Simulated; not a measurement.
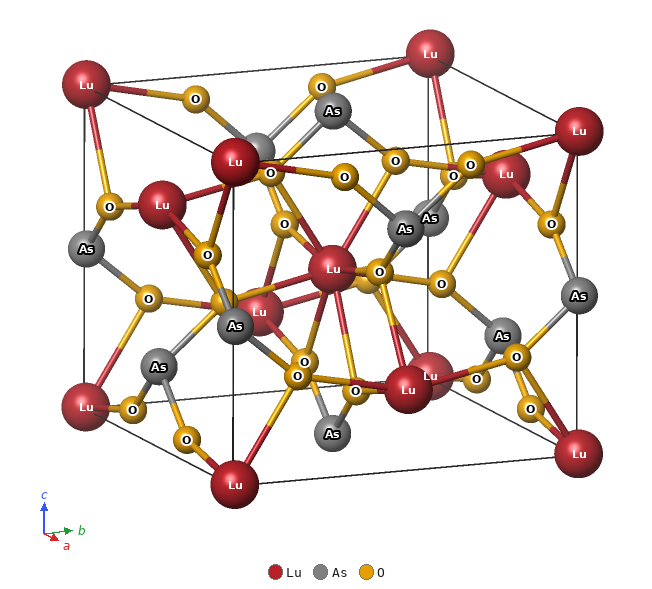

We look at a ball-and-stick model of the crystal slightly off an axis. Lines trace the edges of the drawn cell (a repeat of the simulation cell).

Connected in the drawing: As–O up to 2.15 Å, Lu–O up to 2.87 Å (cut-off distances).

The composition is LuAsO$_{4}$.

> Which atoms are bonded to O?

Each O has two Lu and one As.

> What does the coordination shell of Lu look like?

Each Lu has eight O.

> Does the bonding give isolated units, chains, sheets or a framework?

The bonds build a three-dimensional framework.

Origin of the cell: a structure type known for this compound. The cell was then strained or its atoms displaced on purpose. The program was used for an electronic-structure calculation on it.

At this level of theory the cell isn't at rest (force components up to 1.6 eV/Å), so its distances can differ from those at equilibrium, the more so the softer the solid.

Time and hardware: the PBE single point behind this (12 atoms in its input) took 23 s (wall time) on 4 threads of Intel Xeon Gold 6455B (Sapphire Rapids), with a peak memory of 1.3 GiB. The host was shared, so the time is rough. The program was a development build.
